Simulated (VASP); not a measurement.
# Single-point calculation of MgS (part 1 of 2)

MgS (2 atoms in the cell), computed with DFT, LDA, plane waves, PAW (VASP 6.6.1).

The structure was built on a prototype by a generator. It belongs to a series of runs on one base structure; here: strained and displaced.

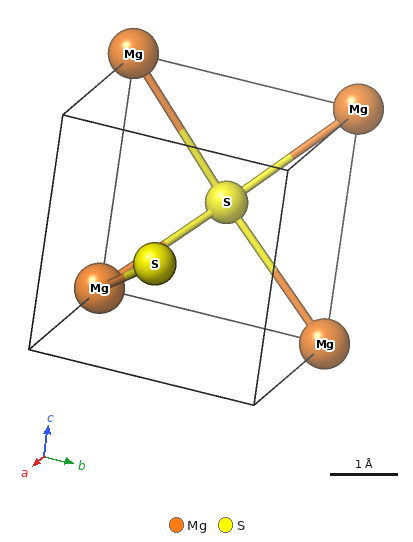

**Figure 1.** The structure (ball-and-stick view of the reduced cell, seen slightly off an axis). Near neighbours in the crystal (not all of them lie inside the picture): Mg has 6 S at 2.31 to 2.90 Å; S has 6 Mg at 2.31 to 2.90 Å.

### Key numbers

| quantity | value |
| --- | --- |
| outcome | converged |
| space group (tolerance 0.01 Å) | P1 (1) |
| electrons treated | 8 |
| free energy | −9.4120 eV |
| Fermi energy | 4.507 eV |
| band gap | 2.32 eV |
| pressure | 2.61 GPa |
| largest force (length of the vector) | 1.149 eV/Å |
| hardware | 1 CPU thread, shared host |
| wall time | 76 s |
| peak memory | 0.22 GiB |

### INCAR
```
ENCUT = 520.000000
SIGMA = 0.020000
EDIFF = 1.00e-07
GGA = CA
PREC = Accurate
IBRION = -1
ISIF = 2
ISMEAR = -1
NBANDS = 11
NELM = 120
NSW = 0
LASPH = .TRUE.
LCHARG = .TRUE.
LELF = .TRUE.
LWAVE = .FALSE.
LREAL = .FALSE.
```

### KPOINTS
```
KPOINTS created by Atomic Simulation Environment
0
Gamma
8 8 8
0 0 0
```

### POSCAR
```
Mg S
 1.0000000000000000
    -0.0832000000000000    2.4948000000000001    2.6191000000000000
     2.5882999999999998   -0.0673000000000000    2.6031000000000000
     2.5308999999999999    2.4215000000000000   -0.0099000000000000
 Mg  S
   1   1
Cartesian
  0.1109668800000000  2.5811595599999997  2.5973048200000002
  2.4140431099999997  2.4664227100000002  2.6281610199999998
```

Command:
```bash
mpirun -np 1 vasp_std
```

### OSZICAR
```
N       E                     dE             d eps       ncg     rms          rms(c)
DAV:   1     0.208944552073E+02    0.20894E+02   -0.35726E+03  5872   0.593E+02
DAV:   2    -0.846759935767E+01   -0.29362E+02   -0.27846E+02  7229   0.101E+02
DAV:   3    -0.987738478096E+01   -0.14098E+01   -0.14073E+01  7130   0.232E+01
DAV:   4    -0.988568204802E+01   -0.82973E-02   -0.82965E-02  6884   0.211E+00
DAV:   5    -0.988574485438E+01   -0.62806E-04   -0.62806E-04  7119   0.182E-01    0.472E+00
DAV:   6    -0.947245803996E+01    0.41329E+00   -0.88185E-01  6590   0.367E+00    0.361E+00
DAV:   7    -0.941741108420E+01    0.55047E-01   -0.22147E-01  6982   0.196E+00    0.227E+00
DAV:   8    -0.941245422679E+01    0.49569E-02   -0.13179E-02  6344   0.630E-01    0.899E-01
DAV:   9    -0.941199515905E+01    0.45907E-03   -0.11242E-03  6716   0.170E-01    0.258E-01
DAV:  10    -0.941198241452E+01    0.12745E-04   -0.70243E-05  6893   0.421E-02    0.374E-02
DAV:  11    -0.941198188531E+01    0.52921E-06   -0.39969E-06  7007   0.110E-02    0.600E-03
DAV:  12    -0.941198181806E+01    0.67248E-07   -0.33184E-07  6442   0.319E-03
   1 F= -.94119818E+01 E0= -.94119818E+01  d E =-.399482E-11
```

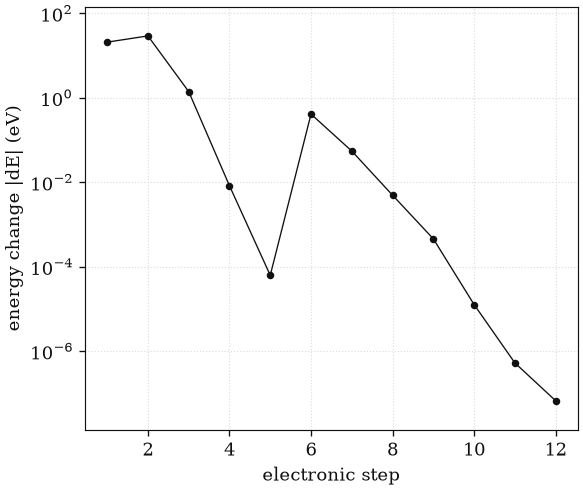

**Figure 2.** Convergence of the self-consistent field: energy change |dE| against the electronic step. It takes 12 electronic steps. The density is held fixed in the first few steps, and dE rises again when its update begins.

### Parts of OUTCAR
```
k-points           NKPTS =    260   k-points in BZ     NKDIM =    260   number of bands    NBANDS=     11

   NELECT =       8.0000    total number of electrons

   dimension x,y,z NGX =    28 NGY =   28 NGZ =   28
   dimension x,y,z NGXF=    56 NGYF=   56 NGZF=   56

  energy-cutoff  :      520.00
  volume of cell :       33.89
      direct lattice vectors                 reciprocal lattice vectors
    -0.083200000  2.494800000  2.619100000    -0.185998250  0.195178130  0.189986846
     2.588300000 -0.067300000  2.603100000     0.187890145 -0.195592653  0.192278649
     2.530900000  2.421500000 -0.009900000     0.196850481  0.206444855 -0.190393900

 k-points in reciprocal lattice and weights: KPOINTS created by Atomic Simulation Env
   0.00000000  0.00000000  0.00000000       0.002
   0.12500000  0.00000000 -0.00000000       0.004
   0.25000000  0.00000000 -0.00000000       0.004
   0.37500000  0.00000000 -0.00000000       0.004
   0.50000000  0.00000000 -0.00000000       0.002
   0.00000000  0.12500000  0.00000000       0.004
   0.12500000  0.12500000  0.00000000       0.004
   0.25000000  0.12500000 -0.00000000       0.004
   0.37500000  0.12500000 -0.00000000       0.004
   0.50000000  0.12500000 -0.00000000       0.004
  -0.37500000  0.12500000  0.00000000       0.004
  -0.25000000  0.12500000  0.00000000       0.004
  -0.12500000  0.12500000  0.00000000       0.004
   0.00000000  0.25000000  0.00000000       0.004
   0.12500000  0.25000000  0.00000000       0.004
   0.25000000  0.25000000  0.00000000       0.004
   0.37500000  0.25000000 -0.00000000       0.004
   0.50000000  0.25000000 -0.00000000       0.004
  -0.37500000  0.25000000  0.00000000       0.004
  -0.25000000  0.25000000  0.00000000       0.004
  -0.12500000  0.25000000  0.00000000       0.004
   0.00000000  0.37500000  0.00000000       0.004
   0.12500000  0.37500000  0.00000000       0.004
   0.25000000  0.37500000  0.00000000       0.004
   0.37500000  0.37500000  0.00000000       0.004
   0.50000000  0.37500000 -0.00000000       0.004
  -0.37500000  0.37500000  0.00000000       0.004
  -0.25000000  0.37500000  0.00000000       0.004
  -0.12500000  0.37500000  0.00000000       0.004
   0.00000000  0.50000000  0.00000000       0.002
   0.12500000  0.50000000  0.00000000       0.004
   0.25000000  0.50000000  0.00000000       0.004
   0.37500000  0.50000000 -0.00000000       0.004
   0.50000000  0.50000000  0.00000000       0.002
  -0.00000000 -0.00000000  0.12500000       0.004
   0.12500000  0.00000000  0.12500000       0.004
   0.25000000  0.00000000  0.12500000       0.004
   0.37500000  0.00000000  0.12500000       0.004
   0.50000000  0.00000000  0.12500000       0.004
  -0.37500000 -0.00000000  0.12500000       0.004
  -0.25000000 -0.00000000  0.12500000       0.004
  -0.12500000 -0.00000000  0.12500000       0.004
  -0.00000000  0.12500000  0.12500000       0.004
   0.12500000  0.12500000  0.12500000       0.004
   0.25000000  0.12500000  0.12500000       0.004
   0.37500000  0.12500000  0.12500000       0.004
   0.50000000  0.12500000  0.12500000       0.004
  -0.37500000  0.12500000  0.12500000       0.004
  -0.25000000  0.12500000  0.12500000       0.004
  -0.12500000  0.12500000  0.12500000       0.004
   0.00000000  0.25000000  0.12500000       0.004
   0.12500000  0.25000000  0.12500000       0.004
   0.25000000  0.25000000  0.12500000       0.004
   0.37500000  0.25000000  0.12500000       0.004
   0.50000000  0.25000000  0.12500000       0.004
  -0.37500000  0.25000000  0.12500000       0.004
  -0.25000000  0.25000000  0.12500000       0.004
  -0.12500000  0.25000000  0.12500000       0.004
   0.00000000  0.37500000  0.12500000       0.004
   0.12500000  0.37500000  0.12500000       0.004
   0.25000000  0.37500000  0.12500000       0.004
   0.37500000  0.37500000  0.12500000       0.004
   0.50000000  0.37500000  0.12500000       0.004
  -0.37500000  0.37500000  0.12500000       0.004
  -0.25000000  0.37500000  0.12500000       0.004
  -0.12500000  0.37500000  0.12500000       0.004
   0.00000000  0.50000000  0.12500000       0.004
   0.12500000  0.50000000  0.12500000       0.004
   0.25000000  0.50000000  0.12500000       0.004
   0.37500000  0.50000000  0.12500000       0.004
   0.50000000  0.50000000  0.12500000       0.004
  -0.37500000  0.50000000  0.12500000       0.004
  -0.25000000  0.50000000  0.12500000       0.004
  -0.12500000  0.50000000  0.12500000       0.004
  -0.00000000 -0.37500000  0.12500000       0.004
   0.12500000 -0.37500000  0.12500000       0.004
   0.25000000 -0.37500000  0.12500000       0.004
   0.37500000 -0.37500000  0.12500000       0.004
   0.50000000 -0.37500000  0.12500000       0.004
  -0.37500000 -0.37500000  0.12500000       0.004
  -0.25000000 -0.37500000  0.12500000       0.004
  -0.12500000 -0.37500000  0.12500000       0.004
  -0.00000000 -0.25000000  0.12500000       0.004
   0.12500000 -0.25000000  0.12500000       0.004
   0.25000000 -0.25000000  0.12500000       0.004
   0.37500000 -0.25000000  0.12500000       0.004
   0.50000000 -0.25000000  0.12500000       0.004
  -0.37500000 -0.25000000  0.12500000       0.004
  -0.25000000 -0.25000000  0.12500000       0.004
  -0.12500000 -0.25000000  0.12500000       0.004
  -0.00000000 -0.12500000  0.12500000       0.004
   0.12500000 -0.12500000  0.12500000       0.004
   0.25000000 -0.12500000  0.12500000       0.004
   0.37500000 -0.12500000  0.12500000       0.004
   0.50000000 -0.12500000  0.12500000       0.004
  -0.37500000 -0.12500000  0.12500000       0.004
  -0.25000000 -0.12500000  0.12500000       0.004
  -0.12500000 -0.12500000  0.12500000       0.004
  -0.00000000 -0.00000000  0.25000000       0.004
   0.12500000 -0.00000000  0.25000000       0.004
   0.25000000  0.00000000  0.25000000       0.004
   0.37500000  0.00000000  0.25000000       0.004
   0.50000000  0.00000000  0.25000000       0.004
  -0.37500000 -0.00000000  0.25000000       0.004
  -0.25000000 -0.00000000  0.25000000       0.004
  -0.12500000 -0.00000000  0.25000000       0.004
  -0.00000000  0.12500000  0.25000000       0.004
   0.12500000  0.12500000  0.25000000       0.004
   0.25000000  0.12500000  0.25000000       0.004
   0.37500000  0.12500000  0.25000000       0.004
   0.50000000  0.12500000  0.25000000       0.004
  -0.37500000  0.12500000  0.25000000       0.004
  -0.25000000  0.12500000  0.25000000       0.004
  -0.12500000  0.12500000  0.25000000       0.004
  -0.00000000  0.25000000  0.25000000       0.004
   0.12500000  0.25000000  0.25000000       0.004
   0.25000000  0.25000000  0.25000000       0.004
   0.37500000  0.25000000  0.25000000       0.004
   0.50000000  0.25000000  0.25000000       0.004
  -0.37500000  0.25000000  0.25000000       0.004
  -0.25000000  0.25000000  0.25000000       0.004
  -0.12500000  0.25000000  0.25000000       0.004
  -0.00000000  0.37500000  0.25000000       0.004
   0.12500000  0.37500000  0.25000000       0.004
   0.25000000  0.37500000  0.25000000       0.004
   0.37500000  0.37500000  0.25000000       0.004
   0.50000000  0.37500000  0.25000000       0.004
  -0.37500000  0.37500000  0.25000000       0.004
  -0.25000000  0.37500000  0.25000000       0.004
  -0.12500000  0.37500000  0.25000000       0.004
   0.00000000  0.50000000  0.25000000       0.004
   0.12500000  0.50000000  0.25000000       0.004
   0.25000000  0.50000000  0.25000000       0.004
   0.37500000  0.50000000  0.25000000       0.004
   0.50000000  0.50000000  0.25000000       0.004
  -0.37500000  0.50000000  0.25000000       0.004
  -0.25000000  0.50000000  0.25000000       0.004
  -0.12500000  0.50000000  0.25000000       0.004
  -0.00000000 -0.37500000  0.25000000       0.004
   0.12500000 -0.37500000  0.25000000       0.004
   0.25000000 -0.37500000  0.25000000       0.004
   0.37500000 -0.37500000  0.25000000       0.004
   0.50000000 -0.37500000  0.25000000       0.004
  -0.37500000 -0.37500000  0.25000000       0.004
  -0.25000000 -0.37500000  0.25000000       0.004
  -0.12500000 -0.37500000  0.25000000       0.004
  -0.00000000 -0.25000000  0.25000000       0.004
   0.12500000 -0.25000000  0.25000000       0.004
   0.25000000 -0.25000000  0.25000000       0.004
   0.37500000 -0.25000000  0.25000000       0.004
   0.50000000 -0.25000000  0.25000000       0.004
  -0.37500000 -0.25000000  0.25000000       0.004
  -0.25000000 -0.25000000  0.25000000       0.004
  -0.12500000 -0.25000000  0.25000000       0.004
  -0.00000000 -0.12500000  0.25000000       0.004
   0.12500000 -0.12500000  0.25000000       0.004
   0.25000000 -0.12500000  0.25000000       0.004
   0.37500000 -0.12500000  0.25000000       0.004
   0.50000000 -0.12500000  0.25000000       0.004
  -0.37500000 -0.12500000  0.25000000       0.004
  -0.25000000 -0.12500000  0.25000000       0.004
  -0.12500000 -0.12500000  0.25000000       0.004
  -0.00000000 -0.00000000  0.37500000       0.004
   0.12500000 -0.00000000  0.37500000       0.004
   0.25000000 -0.00000000  0.37500000       0.004
   0.37500000  0.00000000  0.37500000       0.004
   0.50000000  0.00000000  0.37500000       0.004
  -0.37500000 -0.00000000  0.37500000       0.004
```

Hardware: one MPI rank of Intel Xeon Platinum 8488C. The machine was shared with other jobs.
